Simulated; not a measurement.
System: Ru.

Method: a formula put on the sites of a structure type, uncorrected energy per atom over the elements' standard states (H N O F Cl as gases), plane-wave PAW DFT, cell and atoms relaxed at 0 K and 0 GPa, spin start parallel or as listed, metals to 4 meV/atom. Level: PBE, no spin polarisation.

- wave cutoff: 420 eV

The names give the starting types; a cell can relax into another structure.

Predict the energy above the element's standard state of each starting structure type. The cases: grey arsenic (A7); simple cubic; bcc; dhcp; diamond type; beta-tin type; alpha-mercury type; indium (bct); alpha-gallium type.

The same space group, volume and energy are reached by bcc and grey arsenic (A7) (No. 229); and by indium (bct) and alpha-mercury type (No. 225). The lowest is dhcp, at 0.082 eV/atom; the next, alpha-mercury type, is 0.031 eV/atom higher. In rising order: dhcp (0.082), alpha-mercury type (0.113), indium (bct) (0.113), alpha-gallium type (0.419), grey arsenic (A7) (0.632), bcc (0.632), beta-tin type (0.915), simple cubic (1.134), diamond type (1.185), in eV/atom. The volume per atom, in Å³, is 14.23 for grey arsenic (A7), 15.83 for simple cubic, 14.23 for bcc, 13.82 for dhcp, 20.29 for diamond type, 15.50 for beta-tin type, 13.83 for alpha-mercury type, 13.83 for indium (bct) and 15.42 for alpha-gallium type. The final space group number is 229 for grey arsenic (A7), 221 for simple cubic, 229 for bcc, 194 for dhcp, 227 for diamond type, 141 for beta-tin type, 225 for alpha-mercury type, 225 for indium (bct) and 139 for alpha-gallium type.

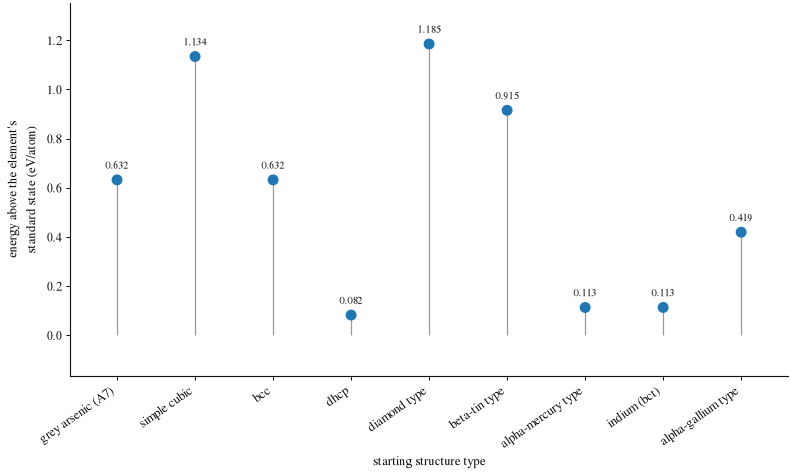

Time and hardware: 9 timed runs behind this (PBE cell relaxation) needed 5.1 s to 4.1 min of wall time each (median 12 s), on one thread (processor not recorded). The program was a development build.
